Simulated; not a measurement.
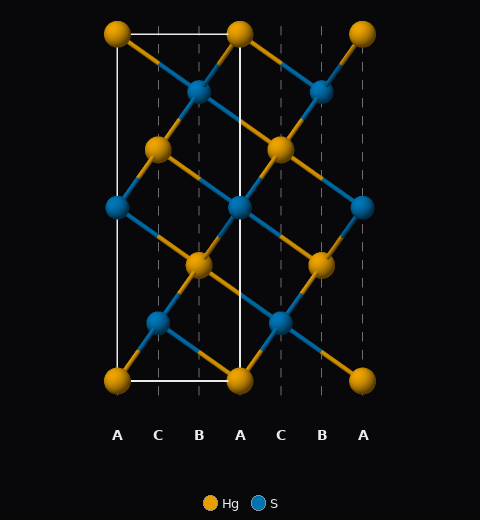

Projection along an edge of the hexagonal mesh, stacking direction [111] upwards. The dashed lines mark the three columns A (0, 0), B (1/3, 2/3) and C (2/3, 1/3). The box is the hexagonal cell of the face-centred cubic lattice. The sequence starts with the first layer at or above the cell's origin.

System HgS; source of the atomic positions: the input geometry of an electronic-structure calculation (not necessarily at equilibrium); the starting structure was generated, so it need not be a known form of this composition.

Q: Read off the stacking sequence over one period.

A: Hg(A) – S(C) – Hg(B) – S(A) – Hg(C) – S(B) (six layers in 9.55 Å).

Q: How are the S layers alone stacked?

A: S layers alone: CAB, the cubic close-packed type.

Q: Which positions between or in the S layers do the other atoms fill?

A: Hg: three octahedral sites (per hexagonal cell).

Time and hardware: the PBE single point behind this (2 atoms in its input) needed 0.76 s of wall time on 4 threads (processor not recorded). The program was a development build.
